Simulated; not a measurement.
# armchair BAs nanoribbon (N = 4, H edges): bands under strain, part 2 of 3

Aim: is the armchair BAs nanoribbon (N = 4, H edges) a metal or a semiconductor?

DFT PBE, plane waves, PAW; relaxation of a wire's period (the session's first sound run).

So far. Step 2 (Relaxing the period): The cell's length comes to 5.890 Å with spin left out.

### 3. The perfect wire

This step: DFT PBE, plane waves, PAW; bands of a perfect wire.

At the relaxed period the bands are computed along the axis; those that cross an energy going forward count the channels that a perfect wire would open there.

input.yaml

```yaml
crystal:
  lattice:
    - [14.69, 0.0, 0.0]
    - [0.0, 7.0, 0.0]
    - [0.0, 0.0, 5.8904156545]
  atoms:
    - { symbol: B, position: [0.326526541, 0.5, 0.002103256] }
    - { symbol: B, position: [0.556657162, 0.5, 0.00467966] }
    - { symbol: As, position: [0.332404948, 0.5, 0.325441699] }
    - { symbol: As, position: [0.558130241, 0.5, 0.337938618] }
    - { symbol: H, position: [0.744858155, 0.5, 0.40530939] }
    - { symbol: H, position: [0.244156562, 0.5, 0.45428928] }
    - { symbol: B, position: [0.44336364, 0.5, 0.50467966] }
    - { symbol: B, position: [0.673494261, 0.5, 0.502103256] }
    - { symbol: As, position: [0.441890562, 0.5, 0.837938618] }
    - { symbol: As, position: [0.667615854, 0.5, 0.825441699] }
    - { symbol: H, position: [0.255162647, 0.5, 0.90530939] }
    - { symbol: H, position: [0.75586424, 0.5, 0.95428928] }
kpoints:
  mp_grid: { grid: [1, 1, 14] }
  band_path: { path: ["Γ", Z], npoints: 90 }
scf:
  occupations: { method: fermi_dirac, width: 0.05 }
hamiltonian:
  xc: pbe
output:
  dos: { e_range: [-5, 4] }
  write_potential: true
  write_density: true
  volumetric_format: npy
```

Started as:

```bash
dft run input.yaml --threads 4 --pin off --max-ram 16384MiB --backend cpu --events-out ev --progress --plain --runs-dir out
```

Numbers of over 12 decimals in the logs are rounded to 6 here.

Log:

```text
[...]
Crystal: 12 atoms, lattice volume = 605.711 Å³
Basis set: ecut = 420 eV, 11829 PW (Γ)
Bands: 50, of which v1, the nominal top of the filled ones, is band 38 counted from 1 (37 counted from 0)
Symmetry: 4 space group operations
[...]
k-points: 8 of 14 (time reversal used)
[...]
SCF iter   1: F=—  HF=-20107.980859 eV  |F-HF|=—  |Δ(HF+E_count)|=         —  Δρ=1.55e-3  dr2=3.25e-2  ethr=1.77e-3  ⟨swp⟩=7.1  Hψ=1712  notcnv=0  defer=11
[...]
SCF iter   7: F=-20107.998788 eV  HF=-20107.998788 eV  |F-HF|=2.75e-7  |Δ(HF+E_count)|=   3.89e-6  Δρ=4.05e-6  dr2=9.23e-8  ethr=1.32e-10  ⟨swp⟩=11.6  Hψ=1904  notcnv=0
SCF 1 converged in 7 iterations: F = -20107.998788 eV  dr2 = 9.23e-8
[...]
NSCF: frozen V_eff on 91 k-points
WARN: The output density's exchange-correlation potential varies sharply where the density is thin. Do not read a vacuum level from v_tot or v_xc, or from such a field of the output density. On a cell that repeats whose density bears no net charge and no dipole along the vacuum's axis use v_es (v_loc + v_h of the components); under efield.dipole_correction with no amplitude use v_es + v_field, which holds any externa [...]
SCF converged after 7 iterations
Free energy (F): -20107.998788 eV
[...]
Internal energy: -20107.998788 eV  (E = F + TS)
E sigma→0 (E₀):  -20107.998788 eV
Entropy (-TS):   -0.000000 eV (-0.000 meV/atom)
Fermi energy:    -1.256207 eV
[...]
--- Band table (eV; the first three rows and the last of 8) ---
  k-point 0: bands = [... 34 lower, -3.9980, -3.7834, -2.2035, -2.0806, -0.4575, -0.3373, 1.5353, 1.6524, ... 8 higher]
  k-point 1: bands = [... 34 lower, -4.0363, -3.7683, -2.3147, -2.1118, -0.3291, -0.3187, 1.5438, 1.6400, ... 8 higher]
  k-point 2: bands = [... 34 lower, -4.1574, -3.7237, -2.5791, -2.2008, -0.2634, -0.0143, 1.5617, 1.5820, ... 8 higher]
  k-point 7: bands = [... 34 lower, -4.1605, -4.1605, -3.0623, -3.0623, 0.5001, 0.5001, 1.2864, 1.2864, ... 8 higher]
```

Run time: 46 s. Hardware: 4 threads of Arm Neoverse V1, shared host; peak memory 1.8 GiB; 3 min of CPU time.

The column dr2 measures how far the density is from self-consistency, as an energy; F and HF (Harris–Foulkes) agree once it is small.

This step gave:

```
band gap : 1.623 eV
```

The electronic bands at the labelled points (eV, zero at the Fermi level):

| point | band 35 | band 36 | band 37 | band 38 | band 39 | band 40 | band 41 | band 42 |
| --- | --- | --- | --- | --- | --- | --- | --- | --- |
| Γ | -2.74 | -2.53 | -0.95 | -0.82 | 0.80 | 0.92 | 2.79 | 2.91 |
| Z | -2.90 | -2.90 | -1.81 | -1.81 | 1.76 | 1.76 | 2.54 | 2.54 |

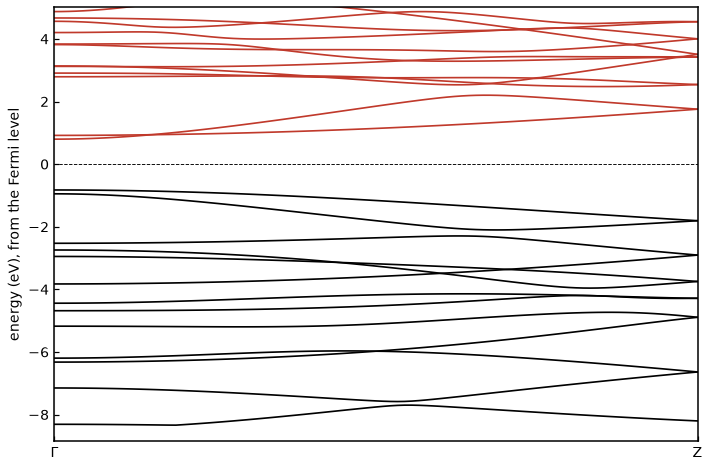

Electronic bands along the path; lines of filled and empty bands in two colours.

The gap is 1.62 eV, with spin left out.

The path shows a direct gap of 1.62 eV (valence top at Γ, conduction bottom at Γ).

### 4. Strain along the wire, period over the relaxed period 0.96, k-mesh 1×1×11

This step: DFT PBE, plane waves, PAW; relaxation at a fixed period.

The period is set to 0.96 times the relaxed one and the atoms relax within it: strain changes bond lengths and angles, which shifts the bands against each other. Against the first PBE run of this kind, the mesh along the wire has 11 points against 14.

The cell differs from the one that the last finished run ended in (c 5.890 → 5.655 Å).

input.yaml, as its differences from that of step 3:

```diff
@@ -4,3 +4,3 @@
     - [0.0, 7.0, 0.0]
-    - [0.0, 0.0, 5.8904156545]
+    - [0.0, 0.0, 5.6547990283]
   atoms:
@@ -19,3 +19,3 @@
 kpoints:
-  mp_grid: { grid: [1, 1, 14] }
+  mp_grid: { grid: [1, 1, 11] }
   band_path: { path: ["Γ", Z], npoints: 90 }
@@ -25,6 +25,6 @@
   xc: pbe
+relax:
+  max_steps: 40
+  f_tol: 0.02
 output:
-  dos: { e_range: [-5, 4] }
-  write_potential: true
-  write_density: true
-  volumetric_format: npy
+  stress: true
```

Log:

```text
Warning: output.stress: scf.convergence.dr2_threshold = 1e-7 eV (the SCF's general default) is looser than the 1.2e-9 eV advised for a printed stress (1e-10 eV for each atom of the cell: 12). What an SCF threshold leaves in a stress goes as its square root, and in the free energy as the threshold itself, and one threshold admits the most on a small cell: [figures from the program's tests cut] Every solve of this run  [...]
[...]
Crystal: 12 atoms, lattice volume = 581.483 Å³
Basis set: ecut = 420 eV, 11357 PW (Γ), exchange–correlation on 200×96×80 points (8 copies of the dense FFT grid, shifted against one another)
Bands: 50, of which v1, the nominal top of the filled ones, is band 38 counted from 1 (37 counted from 0)
Symmetry: 4 space group operations
[...]
k-points: 6 of 11 (time reversal used)
[...]
SCF iter   1: F=—  HF=-20107.675776 eV  |F-HF|=—  |Δ(HF+E_count)|=         —  Δρ=1.65e-3  dr2=5.16e-2  ethr=1.77e-3  ⟨swp⟩=7.0  Hψ=1310  notcnv=0  defer=8
[...]
SCF iter   6: F=-20107.689476 eV  HF=-20107.689472 eV  |F-HF|=4.05e-6  |Δ(HF+E_count)|=   1.03e-5  Δρ=1.34e-5  dr2=9.73e-7  ethr=1.32e-8  ⟨swp⟩=5.0  Hψ=918  notcnv=0
SCF 1 converged in 6 iterations: F = -20107.689476 eV  dr2 = 9.73e-7
[...]
relax step   1: F+E_penalty+E_count = -20107.68947638 eV  Δ(F+E_penalty+E_count) = +0.000e0 eV  max|allowed force component| = 1.022e0 eV/Å  Δτ_max = 0.0000 Å  (6 SCF iters, dr2 threshold 1.00e-5 eV, accepted)
[...]
SCF iter   5: F=-20107.814415 eV  HF=-20107.814421 eV  |F-HF|=5.55e-6  |Δ(HF+E_count)|=   5.10e-5  Δρ=4.59e-5  dr2=1.77e-5  ethr=8.59e-8  ⟨swp⟩=3.5  Hψ=1080  notcnv=0
SCF 2 converged in 5 iterations: F = -20107.814415 eV  dr2 = 1.77e-5
relax step   2: F+E_penalty+E_count = -20107.81441515 eV  Δ(F+E_penalty+E_count) = -1.249e-1 eV  max|allowed force component| = 4.093e-1 eV/Å  Δτ_max = 0.0716 Å  (5 SCF iters, dr2 threshold 6.53e-5 eV, accepted)
SCF iter   1: F=—  HF=-20107.846437 eV  |F-HF|=—  |Δ(HF+E_count)|=         —  Δρ=2.64e-3  dr2=3.47e-2  ethr=5.29e-4  ⟨swp⟩=4.3  Hψ=645  notcnv=0  defer=32
[...]
SCF iter   5: F=-20107.838900 eV  HF=-20107.838902 eV  |F-HF|=1.28e-6  |Δ(HF+E_count)|=   2.04e-5  Δρ=3.12e-5  dr2=7.32e-6  ethr=1.38e-8  ⟨swp⟩=4.0  Hψ=1149  notcnv=0
SCF 3 converged in 5 iterations: F = -20107.838900 eV  dr2 = 7.32e-6
[...]
relax step   3: F+E_penalty+E_count = -20107.83890041 eV  Δ(F+E_penalty+E_count) = -2.449e-2 eV  max|allowed force component| = 3.923e-2 eV/Å  Δτ_max = 0.0510 Å  (5 SCF iters, dr2 threshold 1.05e-5 eV, accepted)
SCF iter   1: F=—  HF=-20107.839207 eV  |F-HF|=—  |Δ(HF+E_count)|=         —  Δρ=1.94e-4  dr2=1.59e-4  ethr=2.56e-6  ⟨swp⟩=2.0  Hψ=544  notcnv=0  defer=32
[...]
SCF iter   5: F=-20107.839100 eV  HF=-20107.839100 eV  |F-HF|=2.97e-9  |Δ(HF+E_count)|=   8.83e-9  Δρ=1.84e-6  dr2=1.71e-8  ethr=1.32e-10  ⟨swp⟩=5.0  Hψ=932  notcnv=0
SCF 4 converged in 5 iterations: F = -20107.839100 eV  dr2 = 1.71e-8
[...]
relax step   4: F+E_penalty+E_count = -20107.83910024 eV  Δ(F+E_penalty+E_count) = -1.998e-4 eV  max|allowed force component| = 7.697e-3 eV/Å  Δτ_max = 0.0035 Å  (5 SCF iters, accepted)
[...]
the band table was solved once a step of the walk had ended and its energy, with any forces and stress, was formed, with the checks that follow a solve (1699 applications of the Hamiltonian). They found nothing against the state; the energy, forces and stress were not computed again (output.eigenvalues in the input reference)
[...]
SCF converged after 5 iterations
Free energy (F): -20107.839100 eV
[...]
Internal energy: -20107.839100 eV  (E = F + TS)
E sigma→0 (E₀):  -20107.839100 eV
Entropy (-TS):   -0.000000 eV (-0.000 meV/atom)
Fermi energy:    -1.065431 eV
[...]
--- Forces (eV/Å), atoms counted from 1 ---
  atom   1  B     -0.00574678     0.00000000    -0.00769686
  atom   2  B     -0.00206512     0.00000000     0.00331684
  atom   3  As     0.00150337     0.00000000    -0.00100493
  atom   4  As    -0.00136776     0.00000000     0.00233479
  atom   5  H     -0.00598686     0.00000000     0.00260639
  atom   6  H      0.00378680     0.00000000     0.00044377
  atom   7  B      0.00206512     0.00000000     0.00331684
  atom   8  B      0.00574678     0.00000000    -0.00769686
  atom   9  As     0.00136776     0.00000000     0.00233479
  atom  10  As    -0.00150337     0.00000000    -0.00100493
  atom  11  H      0.00598686     0.00000000     0.00260639
  atom  12  H     -0.00378680     0.00000000     0.00044377
  max |Σ_I F_I| component: 3.66e-9 eV/Å
--- Stress (GPa, compression-positive) ---
       -0.016157       0.000000       0.000000
        0.000000       0.307016       0.000000
        0.000000       0.000000       2.183320
  P = ⅓ Tr σ = 0.8247 GPa (8.247 kbar)
--- Band table (eV; the first three rows and the last of 6) ---
  k-point 0: bands = [... 34 lower, -3.7625, -3.7039, -2.0126, -1.8935, -0.2355, -0.1011, 1.4157, 1.7782, ... 8 higher]
  k-point 1: bands = [... 34 lower, -3.7352, -3.7349, -2.0930, -2.0545, -0.0917, -0.0157, 1.4390, 1.7948, ... 8 higher]
  k-point 2: bands = [... 34 lower, -3.8676, -3.6549, -2.5136, -2.1776, -0.0507, 0.4621, 1.4986, 1.7632, ... 8 higher]
  k-point 5: bands = [... 34 lower, -4.2143, -3.8623, -3.0992, -2.8581, 0.4399, 0.7243, 1.5318, 1.6625, ... 8 higher]
--- Relaxed structure (4 steps of the walk, 4 accepted, 0 SCFs on fresh bases) ---
  F+E_penalty+E_count = -20107.83910024 eV   max|allowed force component| = 7.697e-3 eV/Å
  atoms:
    - { symbol: B, position: [0.322862, 0.5, -0.0037189] }
    - { symbol: B, position: [0.557371, 0.5, 0.00106927] }
    - { symbol: As, position: [0.328929, 0.5, 0.329445] }
    - { symbol: As, position: [0.558981, 0.5, 0.341228] }
    - { symbol: H, position: [0.746420, 0.5, 0.386493] }
    - { symbol: H, position: [0.243617, 0.5, 0.475246] }
    - { symbol: B, position: [0.442650, 0.5, 0.501069] }
    - { symbol: B, position: [0.677159, 0.5, 0.496281] }
    - { symbol: As, position: [0.441040, 0.5, 0.841228] }
    - { symbol: As, position: [0.671092, 0.5, 0.829445] }
    - { symbol: H, position: [0.253601, 0.5, 0.886493] }
    - { symbol: H, position: [0.756404, 0.5, 0.975246] }
```

It took 51 s on 4 threads; peak memory 1.8 GiB; 3.3 min of CPU time.

Step by step:

| step | energy less that of the first step (eV) | largest force component (eV/Å) |
| --- | --- | --- |
| 1 | 0.0000 | 1.0220 |
| 2 | -0.1249 | 0.4093 |
| 3 | -0.1494 | 0.0392 |
| 4 | -0.1496 | 0.0077 |

Forces are held to the 4 operations that the run works with; a distortion that breaks them can't arise in this run.

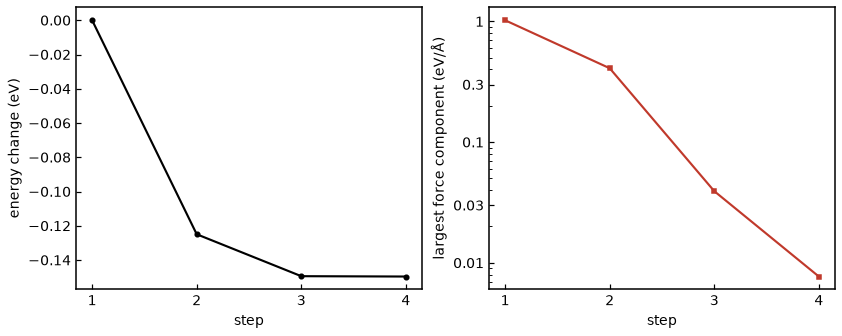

Energy and largest force along the relaxation.

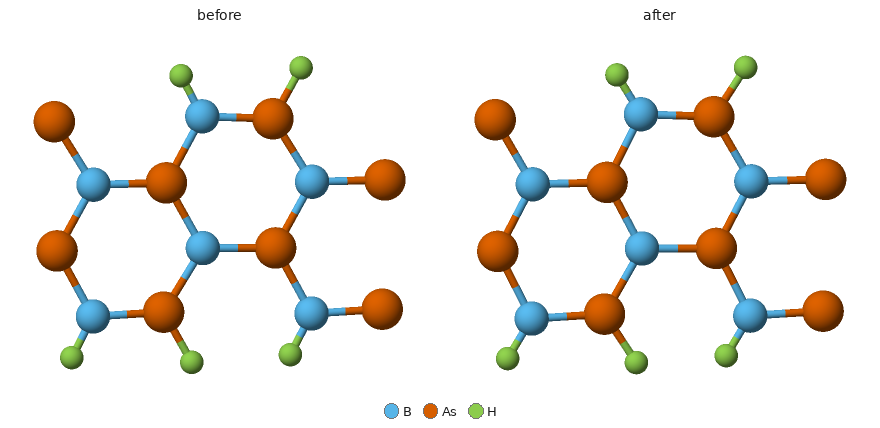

The structure before and after the relaxation, drawn at the same scale.

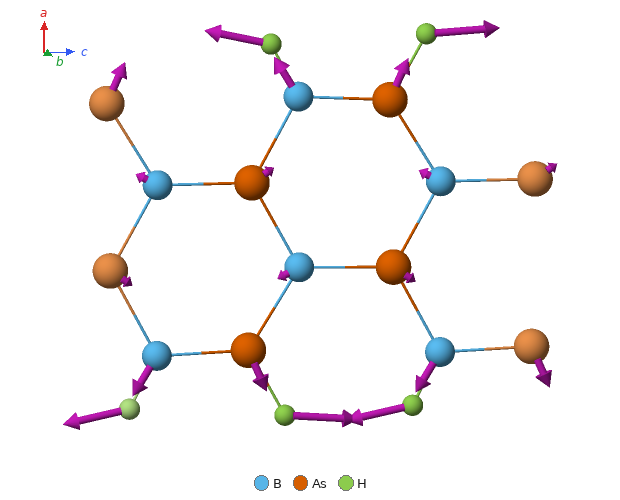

Displacements in the relaxation, exaggerated; the longest in the cell stands for 0.12 Å. Some periodic images of atoms are drawn too.

The atoms that moved most (Å):

| atom | dx | dy | dz | length |
| --- | --- | --- | --- | --- |
| H12 | 0.008 | 0.000 | 0.119 | 0.119 |
| H6 | -0.008 | 0.000 | 0.119 | 0.119 |
| H5 | 0.023 | 0.000 | -0.106 | 0.109 |
| H11 | -0.023 | 0.000 | -0.106 | 0.109 |
| B8 | 0.054 | 0.000 | -0.033 | 0.063 |
| B1 | -0.054 | 0.000 | -0.033 | 0.063 |
| As10 | 0.051 | 0.000 | 0.023 | 0.056 |
| As3 | -0.051 | 0.000 | 0.023 | 0.056 |

The relaxed structure:

```cif
data_structure
_symmetry_space_group_name_H-M 'P 1'
_symmetry_Int_Tables_number 1
_cell_length_a 14.6900
_cell_length_b 7.0000
_cell_length_c 5.6548
_cell_angle_alpha 90.000
_cell_angle_beta 90.000
_cell_angle_gamma 90.000
_cell_volume 581.48
loop_
_atom_site_label
_atom_site_type_symbol
_atom_site_fract_x
_atom_site_fract_y
_atom_site_fract_z
_atom_site_occupancy
B1 B 0.32286 0.50000 0.99628 1
B2 B 0.55737 0.50000 0.00107 1
As3 As 0.32893 0.50000 0.32944 1
As4 As 0.55898 0.50000 0.34123 1
H5 H 0.74642 0.50000 0.38649 1
H6 H 0.24362 0.50000 0.47525 1
B7 B 0.44265 0.50000 0.50107 1
B8 B 0.67716 0.50000 0.49628 1
As9 As 0.44104 0.50000 0.84123 1
As10 As 0.67109 0.50000 0.82944 1
H11 H 0.25360 0.50000 0.88649 1
H12 H 0.75640 0.50000 0.97525 1
```

This step gave:

```
band gap : 1.658 eV
```

Electronic bands along the path, in eV, zero at the Fermi level:

| point | band 35 | band 36 | band 37 | band 38 | band 39 | band 40 | band 41 | band 42 |
| --- | --- | --- | --- | --- | --- | --- | --- | --- |
| Γ | -2.70 | -2.64 | -0.95 | -0.83 | 0.83 | 0.96 | 2.48 | 2.84 |
| Z | -2.98 | -2.98 | -1.92 | -1.92 | 1.64 | 1.64 | 2.65 | 2.65 |

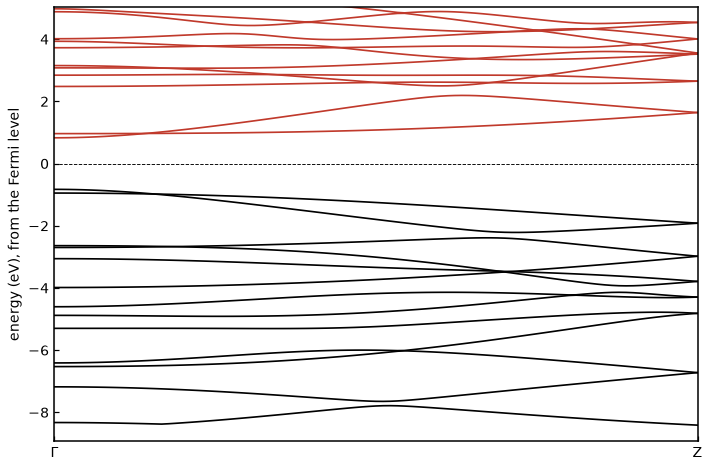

Electronic bands along the path; lines of filled and empty bands in two colours.

The gap is 1.66 eV, against 1.62 eV under PBE at the relaxed period.

### 5. Strain along the wire, period over the relaxed period 0.98, k-mesh 1×1×11

The period is set to 0.98 times the relaxed one and the atoms relax within it: strain changes bond lengths and angles, which shifts the bands against each other. Against the first PBE run of this kind, the mesh along the wire has 11 points against 14.

The cell differs from the one that the last finished run ended in (c 5.655 → 5.773 Å).

input.yaml, as its differences from that of step 4:

```diff
@@ -4,3 +4,3 @@
     - [0.0, 7.0, 0.0]
-    - [0.0, 0.0, 5.6547990283]
+    - [0.0, 0.0, 5.7726073414]
   atoms:
```

Log:

```text
[...]
Crystal: 12 atoms, lattice volume = 593.597 Å³
Basis set: ecut = 420 eV, 11605 PW (Γ), exchange–correlation on 200×96×80 points (8 copies of the dense FFT grid, shifted against one another)
Bands: 50, of which v1, the nominal top of the filled ones, is band 38 counted from 1 (37 counted from 0)
Symmetry: 4 space group operations
[...]
- { symbol: As, position: [0.558518, 0.5, 0.339534] }
    - { symbol: H, position: [0.745625, 0.5, 0.395649] }
    - { symbol: H, position: [0.244048, 0.5, 0.464977] }
    - { symbol: B, position: [0.443064, 0.5, 0.503159] }
    - { symbol: B, position: [0.675315, 0.5, 0.499122] }
    - { symbol: As, position: [0.441503, 0.5, 0.839534] }
    - { symbol: As, position: [0.669242, 0.5, 0.827321] }
    - { symbol: H, position: [0.254396, 0.5, 0.895649] }
    - { symbol: H, position: [0.755973, 0.5, 0.964977] }
[key lines of the parts left out:]
SCF converged after 4 iterations
Free energy (F): -20107.960278 eV
Fermi energy:    -1.178962 eV
P = ⅓ Tr σ = 0.4525 GPa (4.525 kbar)
```

Wall time 51 s (4 threads); peak memory 1.8 GiB.

Relaxation path:

| step | energy less that of the first step (eV) | largest force component (eV/Å) |
| --- | --- | --- |
| 1 | 0.0000 | 0.4449 |
| 2 | -0.0297 | 0.1748 |
| 3 | -0.0350 | 0.0148 |
| 4 | -0.0350 | 0.0151 |

The run keeps the 4 symmetry operations that it works with, so distortions that break them were not tested.

The atoms that moved most (Å):

| atom | dx | dy | dz | length |
| --- | --- | --- | --- | --- |
| H12 | 0.002 | 0.000 | 0.062 | 0.062 |
| H6 | -0.002 | 0.000 | 0.062 | 0.062 |
| H5 | 0.011 | 0.000 | -0.056 | 0.057 |
| H11 | -0.011 | 0.000 | -0.056 | 0.057 |
| B8 | 0.027 | 0.000 | -0.017 | 0.032 |
| B1 | -0.027 | 0.000 | -0.017 | 0.032 |
| As10 | 0.024 | 0.000 | 0.011 | 0.026 |
| As3 | -0.024 | 0.000 | 0.011 | 0.026 |

The relaxed structure:

```xyz
12
Lattice="14.6900 0.0000 0.0000 0.0000 7.0000 0.0000 0.0000 0.0000 5.7726" Properties=species:S:1:pos:R:3
B     4.7699    3.5000   -0.0051
B     8.1817    3.5000    0.0182
As    4.8591    3.5000    1.8895
As    8.2046    3.5000    1.9600
H    10.9532    3.5000    2.2839
H     3.5851    3.5000    2.6841
B     6.5086    3.5000    2.9045
B     9.9204    3.5000    2.8812
As    6.4857    3.5000    4.8463
As    9.8312    3.5000    4.7758
H     3.7371    3.5000    5.1702
H    11.1052    3.5000    5.5704
```

Electronic bands along the path, in eV, zero at the Fermi level:

| point | band 35 | band 36 | band 37 | band 38 | band 39 | band 40 | band 41 | band 42 |
| --- | --- | --- | --- | --- | --- | --- | --- | --- |
| Γ | -2.68 | -2.60 | -0.88 | -0.87 | 0.83 | 0.95 | 2.67 | 2.90 |
| Z | -2.93 | -2.93 | -1.85 | -1.85 | 1.72 | 1.72 | 2.63 | 2.63 |

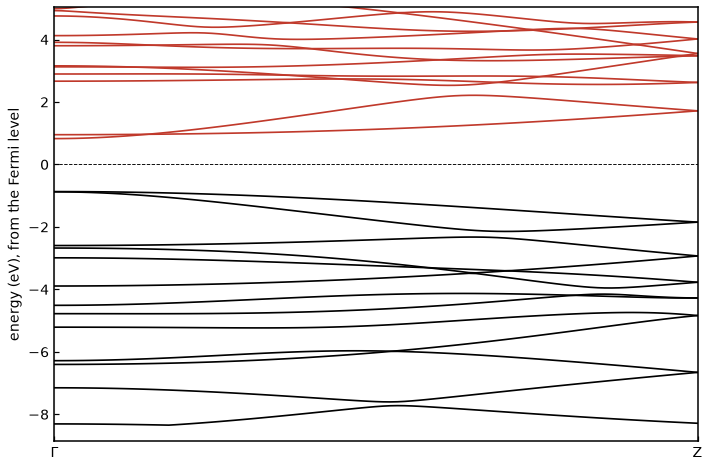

Electronic bands along the path; lines of filled and empty bands in two colours.

The gap is 1.70 eV, against 1.62 eV under PBE at the relaxed period.

[end of part 2 of 3]

[Logs are printed without paths, hosts, clocks, repeated set-up lines and the standing remarks that a program may print on its own settings, such as how far it seeks lower states.]

[Hosts, paths, dates, database ids (printed as entryN), source tags and the programs' standing remarks are cut or masked in the printed files.]
